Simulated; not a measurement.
# What a change does: band-structure calculation on Ga$_{2}$AsP

System: Ga$_{2}$AsP (R3m, 4 atoms in the cell).
Method of the first run: DFT, PBE, plane waves, PAW, no spin polarisation.

The structure was built on a prototype by a generator; it need not be a known phase. The geometry comes from this level: r2SCAN. Text and figures count atoms from 1; the logs count them from 0 in places.

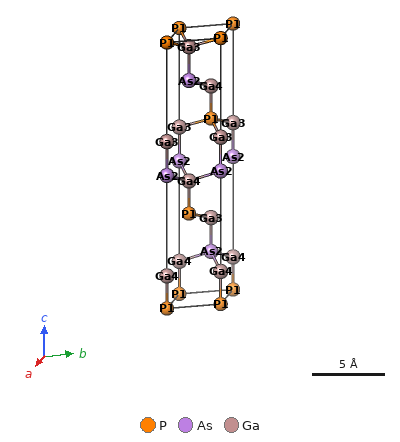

**Figure 1.** The structure as given in the input (ball-and-stick view of the cell 3 times as large as that of the calculation, set on its symmetry axes, seen slightly off an axis; atoms are numbered from 1 in the order of the input). Near neighbours in the crystal (not all of them lie inside the picture): P has 4 Ga at 2.36 to 2.39 Å; As has 4 Ga at 2.42 to 2.45 Å; Ga has 1 As at 2.45 Å and 3 P at 2.39 Å; Ga has 3 As at 2.42 Å and 1 P at 2.36 Å.

The input, the first run:
```yaml
crystal:
  lattice:
    - [1.9649260572, 1.134450588, 6.4199613846]
    - [-1.9649260572, 1.134450588, 6.4199613846]
    - [0.0, -2.2689011761, 6.4199613845]
  atoms:
    - { symbol: P, position: [-5.05144e-05, -5.05144e-05, -5.05144e-05] }
    - { symbol: As, position: [0.5001237221, 0.5001237221, 0.5001237221] }
    - { symbol: Ga, position: [0.6273892383, 0.6273892383, 0.6273892383] }
    - { symbol: Ga, position: [0.1225375539, 0.1225375539, 0.1225375539] }
kpoints:
  mp_grid: { grid: [8, 8, 8] }
  band_path:
    path:
      - [0.0, 0.0, 0.0]
      - [-0.5, -0.5, -0.5]
      - [-0.5, -0.1874835198, -0.8125164802]
      - [-0.1874835198, 0.1874835198, -0.5]
      - [0.0, 0.0, -0.5]
      - [0.0, 0.3437417599, -0.3437417599]
      - [-0.3437417599, 0.0, -0.6562582401]
      - [-0.5, 0.0, -0.5]
    npoints: 1
hamiltonian:
  xc: pbe
scf:
  occupations: { method: fixed }
  n_extra_bands: 5
output:
  forces: true
  stress: true
  eigenvalues: true
```

Launched with:
```bash
dft run input.yaml --threads 2 --pin off --max-ram 2764MiB --backend cpu --events-out ev --progress --plain --runs-dir out
```

Hardware: 2 threads of Arm Neoverse V1, 24 GiB of memory available, shared host.

Output, shortened to warnings, some set-up lines, iterations and results (the first run):
```
Basis set: ecut = 420 eV, 1701 PW (Γ), FFT grids on a1−a3, a2−a3, a3, exchange–correlation on 54×54×96 points (8 copies of the dense FFT grid, shifted against one another)
Symmetry: 6 space group operations
k-points: 65 of 512 (time reversal used)
Initial density: superposition of atomic densities (neutral atoms: chi_scale 0, normalization atom), corrected by the library's trained network
[...]
SCF iter   1: F=—  HF=-13179.352082 eV  |F-HF|=—  |Δ(HF+E_count)|=         —  Δρ=1.63e-3  dr2=4.19e-3  ethr=1.77e-3  ⟨swp⟩=5.0  Hψ=6729  notcnv=0  defer=172
SCF iter   2: F=—  HF=-13179.349120 eV  |F-HF|=—  |Δ(HF+E_count)|=   2.96e-3  Δρ=1.02e-3  dr2=1.06e-3  ethr=9.10e-6  ⟨swp⟩=2.9  Hψ=3734  notcnv=0  defer=195
SCF iter   3: F=—  HF=-13179.348990 eV  |F-HF|=—  |Δ(HF+E_count)|=   1.31e-4  Δρ=4.43e-4  dr2=3.00e-4  ethr=2.30e-6  ⟨swp⟩=2.0  Hψ=3065  notcnv=0  defer=190
SCF iter   4: F=—  HF=-13179.349039 eV  |F-HF|=—  |Δ(HF+E_count)|=   4.96e-5  Δρ=1.79e-4  dr2=3.74e-5  ethr=6.52e-7  ⟨swp⟩=2.0  Hψ=2359  notcnv=0  defer=188
SCF iter   5: F=—  HF=-13179.349074 eV  |F-HF|=—  |Δ(HF+E_count)|=   3.50e-5  Δρ=4.44e-5  dr2=2.31e-6  ethr=8.13e-8  ⟨swp⟩=2.0  Hψ=2947  notcnv=0  defer=177
SCF iter   6: F=—  HF=-13179.349078 eV  |F-HF|=—  |Δ(HF+E_count)|=   3.84e-6  Δρ=1.33e-5  dr2=2.07e-7  ethr=5.02e-9  ⟨swp⟩=2.2  Hψ=3265  notcnv=0  defer=178
SCF iter   7: F=-13179.349078 eV  HF=-13179.349078 eV  |F-HF|=2.26e-8  |Δ(HF+E_count)|=   6.89e-9  Δρ=5.65e-6  dr2=2.35e-8  ethr=2.17e-10  ⟨swp⟩=11.4  Hψ=10980  notcnv=0
SCF 1 converged in 7 iterations: F = -13179.349078 eV  dr2 = 2.35e-8
NSCF: frozen V_eff on 8 k-points
SCF converged after 7 iterations
Free energy (F): -13179.349078 eV
Harris-Foulkes:  -13179.349078 eV  (|F-HF|=2.26e-8)
Internal energy: -13179.349078 eV  (E = F + TS)
E sigma→0 (E₀):  -13179.349078 eV
Fermi energy:    7.718994 eV
--- Per-component energies (eV) ---
  E_band       = -373.666362
  E_kinetic    = 405.507012
  E_local      = -6388.015291  (includes V_loc(G=0)·N_el)
  E_nonlocal   = 212.987564
  E_hartree    = 3125.432358
  E_xc         = -279.143797
  E_vxc        = -256.393908  (∫ρ·V_xc dr)
  E_paw        = -6382.679343  (= ΣΔE_a)
  E_vpaw       = -598.616765  (= ΣTr[D̂ρ^β])
  E_aug_tail   = -0.000229  (compensation charges beyond the density's cutoff)
  E_ewald      = -3873.437352
  E_smearing   = -0.000000  (= −TS)
  E_closure    = -0.000000  (closes the sum)
  Σ components = -13179.349078   (vs F -13179.349078, Δ=0.00e0)
--- Forces (eV/Å), atoms counted from 1 ---
  atom   1  P      0.00000000     0.00000000    -0.01888037
  atom   2  As     0.00000000    -0.00000000     0.02325868
  atom   3  Ga     0.00000000    -0.00000000     0.04381981
  atom   4  Ga     0.00000000     0.00000000    -0.04820377
  max |Σ_I F_I| component: 5.64e-6 eV/Å
--- Stress (GPa, compression-positive) ---
        2.637062       0.000000      -0.000000
        0.000000       2.637062      -0.000000
       -0.000000      -0.000000       2.638169
  P = ⅓ Tr σ = 2.6374 GPa (26.374 kbar)
```

For the second run the input was changed thus:
```diff
-  xc: pbe
+  xc: r2scan
```

What does this change do to the results?

The total energies belong to different methods, so their difference says nothing on which is more stable or more accurate. The gap on the mesh goes from 1.00 to 1.46 eV. The pressure goes from 2.64 to 0.00 GPa. The largest force goes from 0.048 to 0.002 eV/Å. The functional changes from PBE to r2SCAN. The number of SCF iterations is the same. The default cutoff goes from 420 to 500 eV with the change. The plane waves at Γ go from 1701 to 2135. On the same kind of shared host the second run took about 2.3 times as long.

Output, shortened to warnings, some set-up lines, iterations and results (the second run):
```
Basis set: ecut = 500 eV, 2135 PW (Γ), FFT grids on a1−a3, a2−a3, a3, exchange–correlation on 120×120×200 points (64 copies of the dense FFT grid, shifted against one another)
Symmetry: 6 space group operations
k-points: 65 of 512 (time reversal used)
Initial density: superposition of atomic densities (neutral atoms: chi_scale 0, normalization atom), corrected by the library's trained network
[...]
SCF iter   1: F=—  HF=-13206.185359 eV  |F-HF|=—  |Δ(HF+E_count)|=         —  Δρ=8.41e-3  dr2=3.60e-2  dr2_τ=1.13e-2  ethr=1.77e-3  ⟨swp⟩=5.1  Hψ=6740  notcnv=0  defer=180
SCF iter   2: F=—  HF=-13206.201608 eV  |F-HF|=—  |Δ(HF+E_count)|=   1.62e-2  Δρ=2.02e-3  dr2=2.68e-3  dr2_τ=1.55e-4  ethr=7.83e-5  ⟨swp⟩=3.0  Hψ=4079  notcnv=0  defer=195
SCF iter   3: F=—  HF=-13206.200844 eV  |F-HF|=—  |Δ(HF+E_count)|=   7.64e-4  Δρ=1.84e-3  dr2=1.38e-3  dr2_τ=1.88e-5  ethr=5.83e-6  ⟨swp⟩=2.0  Hψ=3056  notcnv=0  defer=195
SCF iter   4: F=—  HF=-13206.201011 eV  |F-HF|=—  |Δ(HF+E_count)|=   1.67e-4  Δρ=3.69e-4  dr2=1.06e-4  dr2_τ=1.72e-6  ethr=3.00e-6  ⟨swp⟩=2.9  Hψ=3284  notcnv=0  defer=193
SCF iter   5: F=—  HF=-13206.201010 eV  |F-HF|=—  |Δ(HF+E_count)|=   7.21e-7  Δρ=9.30e-5  dr2=8.71e-6  dr2_τ=2.44e-7  ethr=2.30e-7  ⟨swp⟩=2.0  Hψ=3250  notcnv=0  defer=186
SCF iter   6: F=—  HF=-13206.201012 eV  |F-HF|=—  |Δ(HF+E_count)|=   1.46e-6  Δρ=3.97e-5  dr2=1.93e-6  dr2_τ=4.67e-8  ethr=1.89e-8  ⟨swp⟩=2.0  Hψ=3296  notcnv=0  defer=181
SCF iter   7: F=-13206.201013 eV  HF=-13206.201013 eV  |F-HF|=1.89e-10  |Δ(HF+E_count)|=   1.02e-6  Δρ=7.04e-6  dr2=6.04e-8  dr2_τ=1.38e-9  ethr=2.17e-10  ⟨swp⟩=10.4  …
SCF 1 converged in 7 iterations: F = -13206.201013 eV  dr2 = 6.04e-8
NSCF: frozen V_eff on 8 k-points
SCF converged after 7 iterations
Free energy (F): -13206.201013 eV
Harris-Foulkes:  -13206.201013 eV  (|F-HF|=1.89e-10)
Internal energy: -13206.201013 eV  (E = F + TS)
E sigma→0 (E₀):  -13206.201013 eV
Fermi energy:    7.501295 eV
--- Per-component energies (eV) ---
  E_band       = -401.943218
  E_kinetic    = 403.798325
  E_local      = -6394.241187  (includes V_loc(G=0)·N_el)
  E_nonlocal   = 217.490107
  E_hartree    = 3132.413072
  E_xc         = -257.491199
  E_vxc        = -268.598421  (∫ρ·V_xc dr)
  E_paw        = -6431.878296  (= ΣΔE_a)
  E_vpaw       = -638.748875  (= ΣTr[D̂ρ^β])
  E_aug_tail   = -0.000093  (compensation charges beyond the density's cutoff)
  E_vtau       = 13.520791  (kinetic-family band-sum trace: ∫τ·v_τ [+ j·A + Jᵃ·Aᵃ] dr)
  E_ewald      = -3873.437352
  E_core_change = -2.854390  (= ΣΔE_core)
  E_smearing   = -0.000000  (= −TS)
  E_closure    = -0.000000  (closes the sum)
  Σ components = -13206.201013   (vs F -13206.201013, Δ=0.00e0)
--- Forces (eV/Å), atoms counted from 1 ---
  atom   1  P      0.00000000     0.00000000    -0.00192337
  atom   2  As     0.00000000    -0.00000000     0.00238990
  atom   3  Ga     0.00000000    -0.00000000     0.00014899
  atom   4  Ga     0.00000000     0.00000000    -0.00061846
  max |Σ_I F_I| component: 2.93e-6 eV/Å
--- Stress (GPa, compression-positive) ---
       -0.002019       0.000000      -0.000000
        0.000000      -0.002019       0.000000
       -0.000000       0.000000      -0.004916
  P = ⅓ Tr σ = -0.0030 GPa (-0.030 kbar)
```

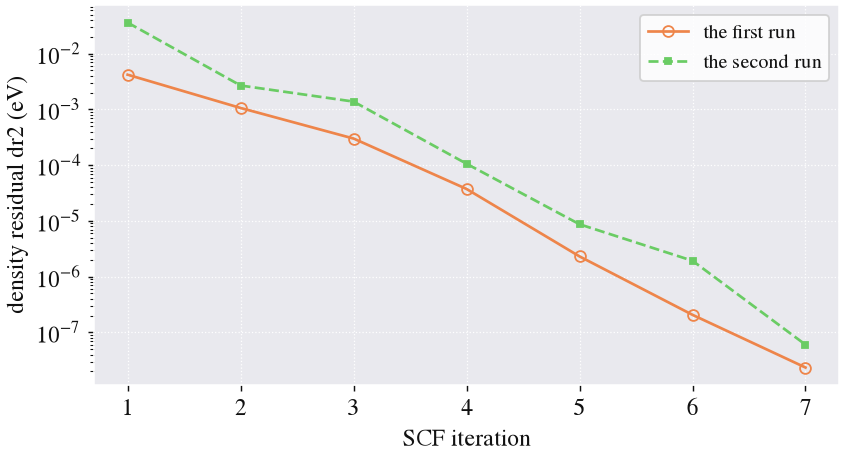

**Figure 2.** Convergence of the two runs: density residual dr2 against the SCF iteration. The first run takes 7 iterations in all, and the second run takes 7.

The two runs side by side:

```csv
quantity,the first run,the second run
outcome,converged,converged
free energy per atom (eV),−3294.8373,−3301.5503
gap on the mesh (eV),1.00,1.46
pressure (GPa),2.64,0.00
largest force (eV/Å),0.048,0.002
SCF iterations,7,7
irreducible k-points,65,65
plane waves at Γ,1701,2135
wall time (shared host),10 s,23 s
```
